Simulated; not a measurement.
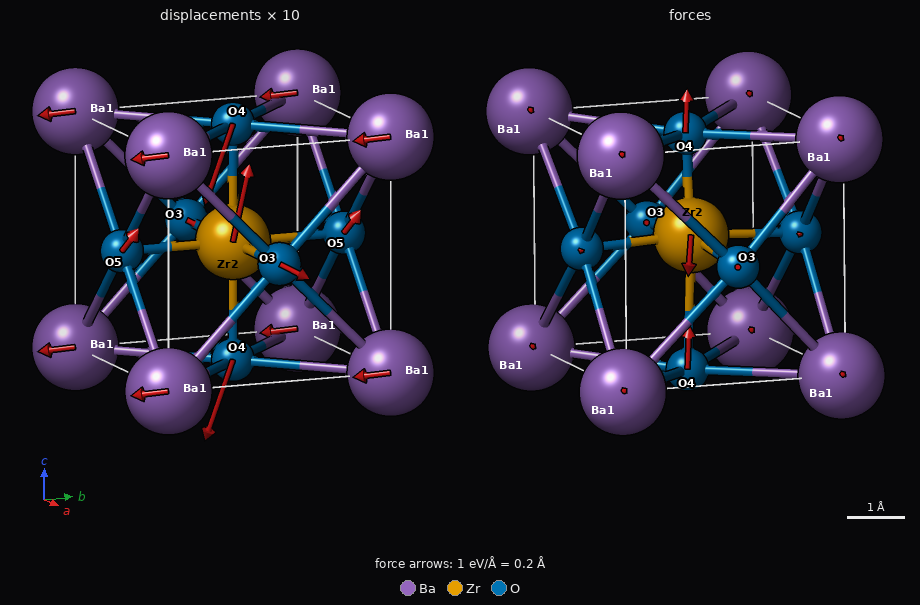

Left: a crystal of BaZrO3 (built on the perovskite type), with red arrows for the displacements applied to it (without the part that the change of the cell carries along). Right: the displaced structure with the computed forces. Besides, the cell is strained by +1.4 % along [3 −2 2], +0.3 % roughly along [2 0 −3], −1.9 % along [1 2 1] (volume −0.2 %). A ball-and-stick model of the cell of the calculation, seen slightly off an axis.

Level of theory: DFT PBE, scalar-relativistic, plane waves, PAW. (plane-wave cutoff 420 eV; k-point mesh 8 × 8 × 8; occupations gaussian; smearing width 0.05 eV; no spin polarisation)

**Describe the distortion and the response.**

Atoms are displaced by up to 0.16 Å (root mean square over those that move 0.11 Å) relative to the cell: Ba1 0.07 Å roughly along [−2 −3 −1], O4 0.16 Å along [−1 −1 −3], Zr2 0.15 Å roughly along [1 1 3]. No relaxation follows. It costs 101 meV per atom. Pressure: −0.1 GPa before, 6.4 GPa after. The principal stresses (compression positive) are 14.6 GPa roughly along c, 5.2 GPa roughly along [1 3 0], −0.4 GPa along [3 −1 0]. The largest force is 4.1 eV/Å, on O4, along +c. The forces mostly point back along the displacements (cosine −0.89). Among the bonded contacts that change: O–Zr 2.114 → 1.822 to 2.421 Å, Ba–O 2.990 → 2.889 to 3.100 Å. The space group (tolerance 0.01 Å) goes from Pm-3m (No. 221) to P1 (No. 1).

Of two timed runs behind this (PBE single point; inputs of 5 atoms), the shorter took 1.1 s of wall time and the longer 11 s, on 4 threads of Arm Neoverse V2. Launch command: `dft run input.yaml --threads 4 --pin off --max-ram 7168MiB --backend cpu --events-out ev --progress --plain --runs-dir out`. The hosts were shared, so the times are rough. The program was a development build.
